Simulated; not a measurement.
System GaSb (space group F-43m, No. 216); source of the atomic positions: coordinates from a relaxation with the program, DFT PBE, scalar-relativistic, plane waves, PAW; the starting structure was generated, so it need not be a known form of this composition.

Space group F-43m (No. 216). a = 6.214 Å, b = 6.214 Å, c = 6.214 Å, α = 90.00°, β = 90.00°, γ = 90.00°
```csv
atom,site,symmetry,x,y,z
Ga,4b,-43m,0.5000,0.0000,0.0000
Sb,4c,-43m,0.2500,0.7500,0.7500
```

Describe the stacking along [111], with columns A (0, 0), B (1/3, 2/3), C (2/3, 1/3) of the hexagonal mesh spanned by (a − b)/2 and (b − c)/2.

Ga(C) – Sb(A) – Ga(A) – Sb(B) – Ga(B) – Sb(C) (six layers in 10.76 Å).

Sb layers alone: ABC, the cubic close-packed type.

Ga: three tetrahedral sites in each hexagonal cell.

Polytype symbol 3C, the symbol of a tetrahedral polytype (number of double layers in the repeat and lattice).

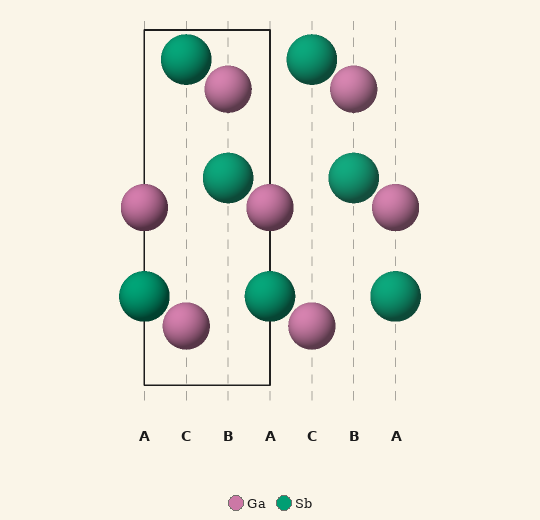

The picture looks along a close-packed row of the hexagonal mesh; [111] points upwards. The dashed lines mark the three columns A (0, 0), B (1/3, 2/3) and C (2/3, 1/3). The box is the hexagonal cell of the face-centred cubic lattice. The sequence starts with the first layer at or above the cell's origin.

Time and hardware: the PBE cell relaxation behind this (6 atoms in its input) took 4.2 min of wall time on one thread of Arm Neoverse V1, with a peak memory of 0.7 GiB. The command was `dft run input.yaml --threads 1 --pin off --max-ram 2560MiB --backend cpu --events-out ev --progress --plain --runs-dir out`. The host was shared, so the time is rough. The program was a development build.
